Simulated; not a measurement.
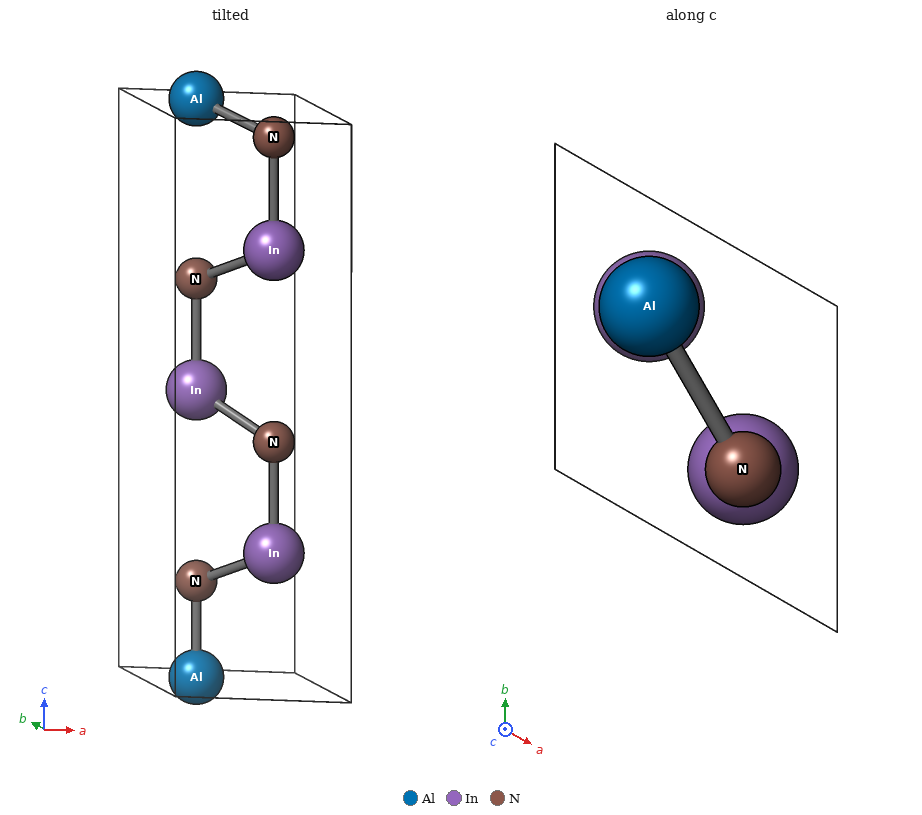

View slightly off an axis and along the c axis, drawn as a ball-and-stick model. The frame is the conventional unit cell; atoms at its boundary are shown with their periodic copies.

AlIn3N4, space group P3m1 (No. 156), a = 3.430 Å, b = 3.430 Å, c = 11.209 Å, α = 90.00°, β = 90.00°, γ = 120.00°. Starting structure: a structure type filled with these elements by a generator (whether the compound takes this form wasn't checked). Earlier steps of the study may have refined or changed the cell and positions. A calculation with the program used it as input.

This one geometry was computed with an electronic-structure code (DFT, plane waves, PAW) at five levels of theory: PBE with spin-orbit coupling, PBE0, r2SCAN, HSE06 and PBE. It was relaxed beforehand with r2SCAN.

Which level gives the highest pressure at this volume, and what does that say about its equilibrium volume?

Answer. Highest: PBE with spin-orbit coupling (3.9 GPa) and PBE (4.0 GPa), which points to the largest equilibrium volume. Lowest, with the smallest volume: PBE0 (-1.4 GPa) and HSE06 (-1.2 GPa). Levels within 0.5 GPa of each other can't be told apart.

How does the band gap change with the level of theory?

Answer. PBE: a gap of 0.28 eV, direct; PBE with spin-orbit coupling: a gap of 0.28 eV, direct; r2SCAN: a gap of 0.59 eV, direct; HSE06: a gap of 1.26 eV, direct; PBE0: a gap of 1.90 eV, direct.

Collect the results in a table.

Answer.
| level | cutoff (eV) | k-mesh of the run's cell | gap (eV) | pressure (GPa) |
| --- | --- | --- | --- | --- |
| PBE with spin-orbit coupling | 420 | 12×12×2 | 0.28 | 3.9 |
| PBE0 | 420 | 6×6×2 | 1.90 | -1.4 |
| r2SCAN | 500 | 12×12×2 | 0.59 | 0.0 |
| HSE06 | 420 | 6×6×2 | 1.26 | -1.2 |
| PBE | 420 | 12×12×2 | 0.28 | 4.0 |

Gaps are taken on the k-mesh, the band path or extra points of each run.

Timing: 5 timed runs behind this (inputs of 8 atoms) took 12 s to 1.7 min of wall time each (median 33 s), on 2 threads of AMD EPYC 7R13 (Zen 3), plus one NVIDIA H100 GPU for 3 of the runs. Of these: PBE band structure, 12 s on 2 threads; r2SCAN single point, 17 s on 2 threads; PBE0 single point, 48 s on one NVIDIA H100 GPU, with 2 threads; HSE06 single point, 1.7 min on one NVIDIA H100 GPU, with 2 threads. Each time covers all that its run computed. The hosts were shared with other jobs. The program was a development build.
